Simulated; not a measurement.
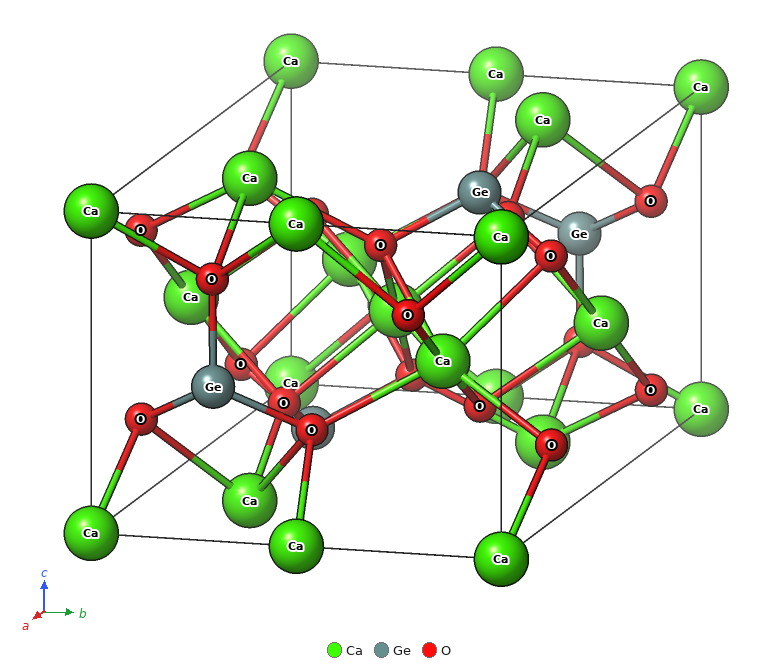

Drawn in the ball-and-stick manner and seen slightly off an axis. The parallelepiped is the conventional unit cell. Cell: a = 11.392 Å, b = 6.780 Å, c = 5.242 Å, α = 90.00°, β = 90.00°, γ = 90.00°.

Characterise what is shown.

- The formula is Ca$_{2}$GeO$_{4}$.
- It is primitive orthorhombic, space group Pnma (No. 62).
- It has 28 atoms to the cell (8 Ca, 4 Ge, 16 O).
- Around each Ca lie six O at about 2.3 to 2.5 Å. Ge sits among four O in a distorted tetrahedral arrangement at about 1.8 Å. Around each O lie three Ca and one Ge (about 2.3 to 2.5 Å to Ca, 1.8 Å to Ge).
- With all bonds counted the structure is a three-dimensional framework. Leaving out the bonds to Ca, what remains is separate GeO4 groups.

The structure was taken from a measured structure from the Crystallography Open Database. Earlier steps of the study may have refined or changed the cell and positions. It went into a calculation with the program.

The run behind this (28 atoms in its input) took 6.5 min (wall time) on 4 threads of Arm Neoverse V2. Launch command: `dft run input.yaml --threads 4 --pin off --max-ram 8192MiB --backend cpu --events-out ev --progress --plain --runs-dir out`. The host was shared with other jobs. The program was a development build.
